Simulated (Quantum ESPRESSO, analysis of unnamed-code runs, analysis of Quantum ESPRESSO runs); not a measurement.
# U centre (hydride ion on a halide site) in KCl: local vibrational mode against experiment (Quantum ESPRESSO)

How near does this set-up come to the measured local vibrational mode? Subject: U centre (hydride ion on a halide site) in KCl. Set-up: PBE, JTH 2.0 PBE, 32-site cell, PBE lattice, k: 2x2x2 shifted. The model is a cell of 32 host atoms with 1 Cl taken out and 1 H put in. The frequencies come from force constants among the defect atom and its neighbours, with the masses of the isotopes named. Other potentials or another program check that the number doesn't hang on one set of files.

What was measured. Threefold local mode of H-: 502 cm⁻¹, by infrared absorption (4.2-77 K) (quoted in “Electronic Absorption and Internal and External Vibrational Data of Atomic and Molecular Ions Doped in Alkali Halide Crystals (NSRDS-NBS 52)”, 1974, S. C. Jain, A. V. R. Warrier, S. K. Agarwal, quoting earlier work (1969)). Threefold local mode of D-: 360 cm⁻¹ at 77 K, by infrared absorption (liquid air/nitrogen temperature) (quoted in “Electronic Absorption and Internal and External Vibrational Data of Atomic and Molecular Ions Doped in Alkali Halide Crystals (NSRDS-NBS 52)”, 1974, S. C. Jain, A. V. R. Warrier, S. K. Agarwal, quoting earlier work (1969)). The runs below try to reproduce this.

Program: Quantum ESPRESSO 7.5. Level of theory: Quantum ESPRESSO plane-wave DFT, PBE, JTH 2.0 PBE potentials; relaxation of all atoms of a defect supercell. Results are calculated unless marked as measured.

## Step 1: The structure

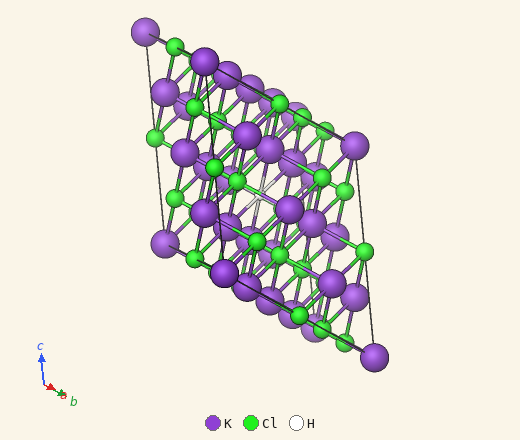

Start, viewed slightly off an axis; potassium purple, chlorine green, hydrogen white. Some periodic images of atoms are drawn too.

The cell holds 32 atoms: 16 K, 15 Cl and 1 H. Its edges and angles: a = 11.066 Å, b = 11.066 Å, c = 11.066 Å, α = 109.5°, β = 109.5°, γ = 109.5°. It derives from KCl (space group Fm-3m). Nearest the centre at fractional (0.500, 0.500, 0.500): H27 at 0.00 Å, K6 at 3.19 Å, K12 at 3.19 Å, K15 at 3.19 Å, K7 at 3.19 Å, K16 at 3.19 Å, K10 at 3.19 Å, Cl20 at 4.52 Å.

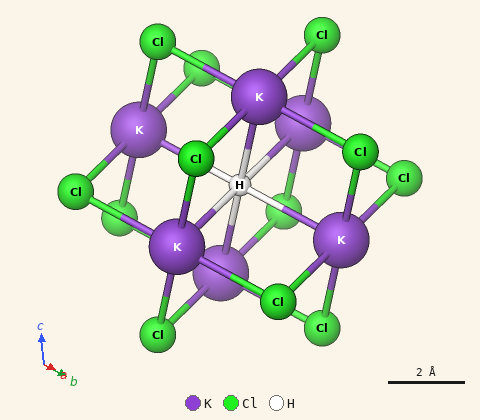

The atoms within 5 Å of the centre.

The host's primitive cell comes from a first run (Quantum ESPRESSO plane-wave DFT, PBE, JTH 2.0 PBE potentials; relaxation of cell and atoms of a defect-free cell): vectors of 4.518, 4.518 and 4.518 Å. That is 32.60 Å³ an atom, 4.6 % over the diffraction cell's volume. The supercell is built on it.

## Step 2: Relaxation, charge 0

Every later number rests on the structure around the defect, so the atoms are relaxed at the host's lattice first.

File pw.in:

```
&CONTROL
  calculation = 'relax'
  prefix = 'pwscf'
  outdir = './tmp'
  pseudo_dir = './pseudo'
  tprnfor = .true.
  disk_io = 'low'
  nstep = 70
  forc_conv_thr = 0.00039
  etot_conv_thr = 0.0001
/
&SYSTEM
  ibrav = 0
  nat = 32
  ntyp = 3
  ecutwfc = 40
  ecutrho = 240
  nbnd = 129
  occupations = 'smearing'
  smearing = 'fd'
  degauss = 0.00073499
/
&ELECTRONS
  conv_thr = 3d-08
  electron_maxstep = 100
  mixing_beta = 0.5
/
&IONS
  ion_dynamics = 'bfgs'
/
ATOMIC_SPECIES
K     39.0983 K.GGA_PBE-JTH.UPF
Cl    35.4500 Cl.GGA_PBE-JTH.UPF
H      1.0080 H.GGA_PBE-JTH.UPF
CELL_PARAMETERS angstrom
  -6.3887948391    6.3887948391    6.3887948391
   6.3887948391   -6.3887948391    6.3887948391
   6.3887948391    6.3887948391   -6.3887948391
ATOMIC_POSITIONS crystal
K      0.0000000000    0.0000000000    0.0000000000
K      0.0000000000    0.2500000000    0.7500000000
K      0.0000000000    0.5000000000    0.5000000000
K      0.0000000000    0.7500000000    0.2500000000
K      0.2500000000    0.0000000000    0.7500000000
K      0.2500000000    0.2500000000    0.5000000000
K      0.2500000000    0.5000000000    0.2500000000
K      0.2500000000    0.7500000000    0.0000000000
K      0.5000000000    0.0000000000    0.5000000000
K      0.5000000000    0.2500000000    0.2500000000
K      0.5000000000    0.5000000000    0.0000000000
K      0.5000000000    0.7500000000    0.7500000000
K      0.7500000000    0.0000000000    0.2500000000
K      0.7500000000    0.2500000000    0.0000000000
K      0.7500000000    0.5000000000    0.7500000000
K      0.7500000000    0.7500000000    0.5000000000
Cl     0.0000000000    0.0000000000    0.5000000000
Cl     0.0000000000    0.2500000000    0.2500000000
Cl     0.0000000000    0.5000000000    0.0000000000
Cl     0.0000000000    0.7500000000    0.7500000000
Cl     0.2500000000    0.0000000000    0.2500000000
Cl     0.2500000000    0.2500000000    0.0000000000
Cl     0.2500000000    0.5000000000    0.7500000000
Cl     0.2500000000    0.7500000000    0.5000000000
Cl     0.5000000000    0.0000000000    0.0000000000
Cl     0.5000000000    0.2500000000    0.7500000000
H      0.5000000000    0.5000000000    0.5000000000
Cl     0.5000000000    0.7500000000    0.2500000000
Cl     0.7500000000    0.0000000000    0.7500000000
Cl     0.7500000000    0.2500000000    0.5000000000
Cl     0.7500000000    0.5000000000    0.2500000000
Cl     0.7500000000    0.7500000000    0.0000000000
K_POINTS automatic
2 2 2 1 1 1
```

Launch:

```sh
$ OMP_NUM_THREADS=1 mpirun -n 8 pw.x -nk 2 -in pw.in > pw.out
```

The log of the run:

```text
This program is part of the open-source Quantum ESPRESSO suite
     for quantum simulation of materials; please cite
         "P. Giannozzi et al., J. Phys.:Condens. Matter 21 395502 (2009);
         "P. Giannozzi et al., J. Phys.:Condens. Matter 29 465901 (2017);
         "P. Giannozzi et al., J. Chem. Phys. 152 154105 (2020);
          URL
     in publications or presentations arising from this work. More details at

     file K.GGA_PBE-JTH.UPF: wavefunction(s)  3S 4S 3P 4P 0D renormalized
     file Cl.GGA_PBE-JTH.UPF: wavefunction(s)  3S 0S 3P 0P renormalized
     file H.GGA_PBE-JTH.UPF: wavefunction(s)  1S 0S 0P renormalized
     Message from routine setup:
     using ibrav=0 with symmetry is DISCOURAGED, use correct ibrav instead

     K-points division:     npool     =       2
     Subspace diagonalization in iterative solution of the eigenvalue problem:
     a serial algorithm will be used

     --------------------
     sticks:   dense  smooth     PW     G-vecs:    dense   smooth      PW
     Min        1970    1312    350               110543    60166    8350
     Max        1971    1313    351               110544    60167    8352
     Sum        7883    5249   1403               442175   240665   33405

     Using Slab Decomposition

     bravais-lattice index     =            0
     lattice parameter (alat)  =      20.9112  a.u.
     unit-cell volume          =    7039.0398 (a.u.)^3
     number of atoms/cell      =           32
     number of atomic types    =            3
     number of electrons       =       250.00
     number of Kohn-Sham states=          129
     kinetic-energy cutoff     =      40.0000  Ry
     charge density cutoff     =     240.0000  Ry
     scf convergence threshold =      3.0E-08
     mixing beta               =       0.5000
     number of iterations used =            8  plain     mixing
     energy convergence thresh.=      1.0E-04
     force convergence thresh. =      3.9E-04
     Exchange-correlation= SLA PW PBX PBC
                           (   1   4   3   4   0   0   0)
     nstep                     =           70

     celldm(1)=  20.911175  celldm(2)=   0.000000  celldm(3)=   0.000000
     celldm(4)=   0.000000  celldm(5)=   0.000000  celldm(6)=   0.000000

     crystal axes: (cart. coord. in units of alat)
               a(1) = (  -0.577350   0.577350   0.577350 )
               a(2) = (   0.577350  -0.577350   0.577350 )
               a(3) = (   0.577350   0.577350  -0.577350 )

     reciprocal axes: (cart. coord. in units 2 pi/alat)
               b(1) = ( -0.000000  0.866025  0.866025 )
               b(2) = (  0.866025 -0.000000  0.866025 )
               b(3) = (  0.866025  0.866025  0.000000 )

     PseudoPot. # 1 for K  read from file:
     K.GGA_PBE-JTH.UPF
     Pseudo is Projector augmented-wave + core cor, Zval =  9.0
     Generated using ATOMPAW code
     Shape of augmentation charge: SINC**2
     Using radial grid of 1013 points,  5 beta functions with:
                l(1) =   0
                l(2) =   0
                l(3) =   1
                l(4) =   1
                l(5) =   2
     Q(r) pseudized with 0 coefficients

     PseudoPot. # 2 for Cl read from file:
     Cl.GGA_PBE-JTH.UPF
     Pseudo is Projector augmented-wave + core cor, Zval =  7.0
     Generated using ATOMPAW code
     Shape of augmentation charge: SINC**2
     Using radial grid of 1004 points,  4 beta functions with:
                l(1) =   0
                l(2) =   0
                l(3) =   1
                l(4) =   1
     Q(r) pseudized with 0 coefficients

     PseudoPot. # 3 for H  read from file:
     H.GGA_PBE-JTH.UPF
     Pseudo is Projector augmented-wave + core cor, Zval =  1.0
     Generated using ATOMPAW code
     Shape of augmentation charge: SINC**2
     Using radial grid of  777 points,  3 beta functions with:
                l(1) =   0
                l(2) =   0
                l(3) =   1
     Q(r) pseudized with 0 coefficients

     atomic species   valence    mass     pseudopotential
     K                 9.00    39.09830     K ( 1.00)
     Cl                7.00    35.45000     Cl( 1.00)
     H                 1.00     1.00800     H ( 1.00)

     48 Sym. Ops., with inversion, found (36 have fractional translation)

   Cartesian axes

     site n.     atom                  positions (alat units)
         1        K      tau(   1) = (   0.0000000   0.0000000   0.0000000  )
         2        K      tau(   2) = (   0.5773503   0.2886751  -0.2886751  )
         3        K      tau(   3) = (   0.5773503   0.0000000   0.0000000  )
         4        K      tau(   4) = (   0.5773503  -0.2886751   0.2886751  )
         5        K      tau(   5) = (   0.2886751   0.5773503  -0.2886751  )
         6        K      tau(   6) = (   0.2886751   0.2886751   0.0000000  )
         7        K      tau(   7) = (   0.2886751   0.0000000   0.2886751  )
         8        K      tau(   8) = (   0.2886751  -0.2886751   0.5773503  )
         9        K      tau(   9) = (   0.0000000   0.5773503   0.0000000  )
        10        K      tau(  10) = (   0.0000000   0.2886751   0.2886751  )
        11        K      tau(  11) = (   0.0000000   0.0000000   0.5773503  )
        12        K      tau(  12) = (   0.5773503   0.2886751   0.2886751  )
        13        K      tau(  13) = (  -0.2886751   0.5773503   0.2886751  )
        14        K      tau(  14) = (  -0.2886751   0.2886751   0.5773503  )
        15        K      tau(  15) = (   0.2886751   0.5773503   0.2886751  )
        16        K      tau(  16) = (   0.2886751   0.2886751   0.5773503  )
        17        Cl     tau(  17) = (   0.2886751   0.2886751  -0.2886751  )
        18        Cl     tau(  18) = (   0.2886751   0.0000000   0.0000000  )
        19        Cl     tau(  19) = (   0.2886751  -0.2886751   0.2886751  )
        20        Cl     tau(  20) = (   0.8660254   0.0000000   0.0000000  )
        21        Cl     tau(  21) = (   0.0000000   0.2886751   0.0000000  )
        22        Cl     tau(  22) = (   0.0000000   0.0000000   0.2886751  )
        23        Cl     tau(  23) = (   0.5773503   0.2886751   0.0000000  )
        24        Cl     tau(  24) = (   0.5773503   0.0000000   0.2886751  )
        25        Cl     tau(  25) = (  -0.2886751   0.2886751   0.2886751  )
        26        Cl     tau(  26) = (   0.2886751   0.5773503   0.0000000  )
        27        H      tau(  27) = (   0.2886751   0.2886751   0.2886751  )
        28        Cl     tau(  28) = (   0.2886751   0.0000000   0.5773503  )
        29        Cl     tau(  29) = (   0.0000000   0.8660254   0.0000000  )
[...]
ethr =  1.71E-13,  avg # of iterations =  3.0

     negative rho (up, down):  1.272E+00 0.000E+00

     End of self-consistent calculation

          k = 0.4330 0.4330 0.4330 ( 30008 PWs)   bands (ev):

[...]
7.0006

          k = 0.0000 0.0000 0.4330 ( 30072 PWs)   bands (ev):

[...]
7.1476

     the Fermi energy is     2.9630 ev

!    total energy              =   -3003.71755800 Ry
     total all-electron energy =     -3003.717558 Ry
     estimated scf accuracy    <          2.1E-11 Ry
     smearing contrib. (-TS)   =       0.00000000 Ry
     internal energy E=F+TS    =   -3003.71755800 Ry

     The total energy is F=E-TS. E is the sum of the following terms:
     one-electron contribution =    -481.50976273 Ry
     hartree contribution      =     333.31316945 Ry
     xc contribution           =    -254.39301482 Ry
     ewald contribution        =    -938.31798745 Ry
     one-center paw contrib.   =   -1662.80996244 Ry

     convergence has been achieved in   9 iterations

     negative rho (up, down):  1.272E+00 0.000E+00

     Forces acting on atoms (cartesian axes, Ry/au):

[...]
Total force =     0.002596     Total SCF correction =     0.000014
     Energy error            =      5.7E-05 Ry
     Gradient error          =      5.1E-04 Ry/Bohr

     number of scf cycles    =  12
     number of bfgs steps    =  11

     energy             old  =   -3003.7175014635 Ry
     energy             new  =   -3003.7175579971 Ry

     CASE: energy            _new < energy            _old

     new trust radius        =       0.0091982125 bohr
     new conv_thr            =       0.0000000003 Ry

ATOMIC_POSITIONS (crystal)
[...]
NEW-OLD atomic charge density approx. for the potential

     Check: negative core charge=   -0.000006

     negative rho (up, down):  1.271E+00 0.000E+00

     Self-consistent Calculation

     iteration #  1     ecut=    40.00 Ry     beta= 0.50
     Davidson diagonalization with overlap
     ethr =  1.00E-06,  avg # of iterations =  4.0

     Threshold (ethr) on eigenvalues was too large:
     Diagonalizing with lowered threshold

     Davidson diagonalization with overlap
     ethr =  1.65E-08,  avg # of iterations =  4.0

     negative rho (up, down):  1.271E+00 0.000E+00

     total energy              =   -3003.71759597 Ry
     estimated scf accuracy    <       0.00005643 Ry

     iteration #  2     ecut=    40.00 Ry     beta= 0.50
     Davidson diagonalization with overlap
     ethr =  2.26E-08,  avg # of iterations =  3.0

     negative rho (up, down):  1.271E+00 0.000E+00

     total energy              =   -3003.71760926 Ry
     estimated scf accuracy    <       0.00000435 Ry

     iteration #  3     ecut=    40.00 Ry     beta= 0.50
     Davidson diagonalization with overlap
     ethr =  1.74E-09,  avg # of iterations =  4.0

     negative rho (up, down):  1.271E+00 0.000E+00

     total energy              =   -3003.71760865 Ry
     estimated scf accuracy    <       0.00000077 Ry

     iteration #  4     ecut=    40.00 Ry     beta= 0.50
     Davidson diagonalization with overlap
     ethr =  3.07E-10,  avg # of iterations =  4.0

     negative rho (up, down):  1.271E+00 0.000E+00

     total energy              =   -3003.71760889 Ry
     estimated scf accuracy    <       0.00000023 Ry

     iteration #  5     ecut=    40.00 Ry     beta= 0.50
     Davidson diagonalization with overlap
     ethr =  9.31E-11,  avg # of iterations =  3.0

     negative rho (up, down):  1.271E+00 0.000E+00

     total energy              =   -3003.71760897 Ry
     estimated scf accuracy    <       0.00000008 Ry

     iteration #  6     ecut=    40.00 Ry     beta= 0.50
     Davidson diagonalization with overlap
     ethr =  3.12E-11,  avg # of iterations =  4.0

     negative rho (up, down):  1.271E+00 0.000E+00

     total energy              =   -3003.71760896 Ry
     estimated scf accuracy    <       0.00000003 Ry

     iteration #  7     ecut=    40.00 Ry     beta= 0.50
     Davidson diagonalization with overlap
     ethr =  1.23E-11,  avg # of iterations =  3.0

     negative rho (up, down):  1.271E+00 0.000E+00

     total energy              =   -3003.71760897 Ry
     estimated scf accuracy    <          1.9E-09 Ry

     iteration #  8     ecut=    40.00 Ry     beta= 0.50
     Davidson diagonalization with overlap
     ethr =  7.49E-13,  avg # of iterations =  2.0

     negative rho (up, down):  1.271E+00 0.000E+00

     End of self-consistent calculation

          k = 0.4330 0.4330 0.4330 ( 30008 PWs)   bands (ev):

[...]
7.0035

          k = 0.0000 0.0000 0.4330 ( 30072 PWs)   bands (ev):

[...]
-10.3313 -10.3171 -10.3070 -10.2881 -10.2382 -10.2382 -10.2338 -10.2338
   -10.2322 -10.2309 -10.2188 -10.1649 -10.1624 -10.1624 -10.1586  -0.4427
    -0.4110  -0.3673  -0.3673  -0.2516  -0.2280  -0.2280  -0.2119  -0.2021
    -0.1891  -0.1397  -0.1397  -0.1379  -0.0964  -0.0964   0.0093   0.0225
     0.0704   0.0704   0.0930   0.1162   0.1280   0.1324   0.1326   0.1326
     0.1436   0.1446   0.1487   0.1531   0.1531   0.1604   0.1604   0.2246
     0.2333   0.2333   0.2383   0.2512   0.2589   0.2589   0.2743   0.2779
     0.2944   0.2944   0.4044   0.4044   2.1661   5.9786   6.9104   6.9104
     7.1567

     the Fermi energy is     2.9722 ev

!    total energy              =   -3003.71760897 Ry
     total all-electron energy =     -3003.717609 Ry
     estimated scf accuracy    <          9.2E-11 Ry
     smearing contrib. (-TS)   =       0.00000000 Ry
     internal energy E=F+TS    =   -3003.71760897 Ry

     The total energy is F=E-TS. E is the sum of the following terms:
     one-electron contribution =    -481.36900492 Ry
     hartree contribution      =     333.24141005 Ry
     xc contribution           =    -254.39326953 Ry
     ewald contribution        =    -938.38673622 Ry
     one-center paw contrib.   =   -1662.81000835 Ry

     convergence has been achieved in   8 iterations

     negative rho (up, down):  1.271E+00 0.000E+00

     Forces acting on atoms (cartesian axes, Ry/au):

[...]
atom   25 type  2   force =    -0.00000000   -0.00000000   -0.00000000
     atom   26 type  2   force =     0.00000000   -0.00019171    0.00019171
     atom   27 type  3   force =    -0.00000000   -0.00000000    0.00000000
     atom   28 type  2   force =     0.00000000    0.00019171   -0.00019171
     atom   29 type  2   force =    -0.00019171    0.00000000   -0.00019171
     atom   30 type  2   force =     0.00019171   -0.00019171    0.00000000
     atom   31 type  2   force =     0.00019171    0.00000000   -0.00019171
     atom   32 type  2   force =    -0.00019171   -0.00019171    0.00000000

     Total force =     0.001066     Total SCF correction =     0.000032
     Energy error            =      5.1E-05 Ry
     Gradient error          =      2.1E-04 Ry/Bohr

     bfgs converged in  13 scf cycles and  12 bfgs steps
     (criteria: energy <  1.0E-04 Ry, force <  3.9E-04 Ry/Bohr)

     End of BFGS Geometry Optimization

     Final energy             =   -3003.7176089685 Ry

     File ./tmp/pwscf.bfgs deleted, as requested
Begin final coordinates

ATOMIC_POSITIONS (crystal)
[...]
Cl               0.5000000000        0.0000000000       -0.0000000000
Cl               0.5000000000        0.2509243028        0.7490756972
H                0.5000000000        0.5000000000        0.5000000000
Cl               0.5000000000        0.7490756972        0.2509243028
Cl               0.7490756972       -0.0018486057        0.7490756972
Cl               0.7490756972        0.2509243028        0.5000000000
Cl               0.7490756972        0.5000000000        0.2509243028
Cl               0.7490756972        0.7490756972       -0.0018486057
End final coordinates

=------------------------------------------------------------------------------=
   JOB DONE.
=------------------------------------------------------------------------------=
```

Elapsed: 9.1 min, on 8 MPI ranks of Arm Neoverse V2, shared host; peak memory 2.2 GiB.

[end of part 1 of 2]

[Logs are printed without paths, hosts, clocks, repeated set-up lines and the standing remarks that a program may print on its own settings, such as how far it seeks lower states.]

[Hosts, paths, dates, database ids (printed as entryN), source tags and the programs' standing remarks are cut or masked in the printed files.]

[For some hosts the program warned that the k-mesh of the response run may be too coarse for force constants and the static dielectric constant; such warnings are not shown here.]
